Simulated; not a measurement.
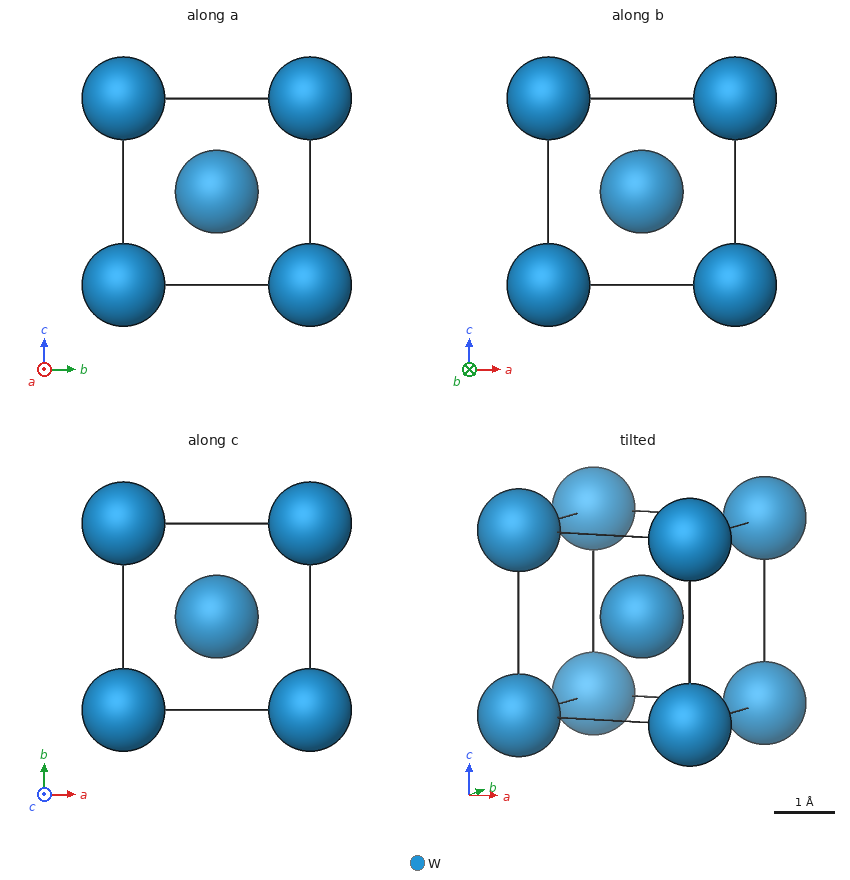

The structure above is drawn in spheres-only style and viewed along the a axis, along the b axis, along the c axis and slightly off an axis. The conventional unit cell is drawn as a box.

Lattice parameters: a = 3.1530 Å, b = 3.1530 Å, c = 3.1530 Å, α = 90.000°, β = 90.000°, γ = 90.000°.

Q: Reconstruct the structure as a CIF with its space group and independent sites.

A:
```cif
data_structure
_symmetry_space_group_name_H-M 'I m -3 m'
_symmetry_Int_Tables_number 229
_cell_length_a 3.1530
_cell_length_b 3.1530
_cell_length_c 3.1530
_cell_angle_alpha 90.000
_cell_angle_beta 90.000
_cell_angle_gamma 90.000
_cell_volume 31.35
loop_
_atom_site_label
_atom_site_type_symbol
_atom_site_symmetry_multiplicity
_atom_site_Wyckoff_symbol
_atom_site_fract_x
_atom_site_fract_y
_atom_site_fract_z
_atom_site_occupancy
W1 W 2 a 0.0000 0.0000 0.0000 1
```

The structure was taken from the standard structure of this element. The cell was then set to another volume. It went into a calculation with the program.

Run time: the PBEsol single point behind this took 0.47 s on 8 threads of Arm Neoverse V2, with a peak memory of 0.28 GiB. The command was `dft run input.yaml --threads 8 --pin off --max-ram 15360MiB --backend cpu --events-out ev --progress --plain --runs-dir out`. The host was shared with other jobs. The program was a development build.
